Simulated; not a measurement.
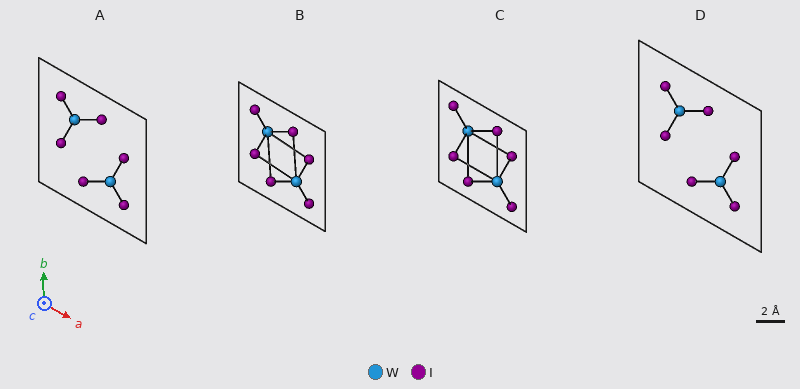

4 geometries from one relaxation of a crystal of WI3 (built on the Ni3Sn (D0_19)_194 type) (coarse preliminary run), in shuffled order. The picture is a ball-and-stick view of the cell of the calculation, seen along the c axis.

Case: Ni3Sn (D0_19) type (P6_3/mmc, No. 194).

All numbers below come from an electronic-structure code, DFT PBE, scalar-relativistic, plane waves, PAW. (plane-wave cutoff 420 eV; k-point mesh 3 × 3 × 4; occupations gaussian; smearing width 0.1 eV; no spin polarisation; cell and atoms relaxed; force threshold 0.04 eV/Å; at most 70 steps)

Order the frames from highest to lowest energy.

Answer. C, B, A, D. They are steps 0, 5, 10, 21, at +1579 meV per atom, +896 meV per atom, +176 meV per atom relative to the last. The largest moves relative to the cell, 0.89 Å, are those of I atoms. W stays in place. Cell: a = b 7.482 → 10.449 Å (+39.7 %), c 6.006 → 3.541 Å (−41.0 %). Volume +15.0 %. Some distances before and after: I–I 6.006 → 3.541 Å, I–W 3.741 → 5.301 Å, I–W 3.696 → 2.759 Å. Among the angles between lasting bonds that change: I–W–I 108.7° → 79.8°, W–I–W 108.7° → 79.8°, I–W–I 60.7° → 83.2°. The space group stays P6_3/mmc (No. 194). After 19 accepted moves (21 points after the start) the energy has fallen by 1579 meV per atom. The largest force component goes from 0.91 to 0.00046 eV/Å. Pressure: −7.05 GPa at the start and 0.28 GPa at the end. At 2 points the geometry stayed and the basis and grid were re-selected for the new cell (energy shift of 60.6 meV per atom at most each time).

Run time: the PBE cell relaxation behind this (8 atoms in its input) needed 6.2 min on one thread of Arm Neoverse V2, with a peak memory of 0.62 GiB. Command: `dft run input.yaml --threads 1 --pin off --max-ram 2560MiB --backend cpu --events-out ev --progress --plain --runs-dir out`. The host was shared with other jobs. The program was a development build.
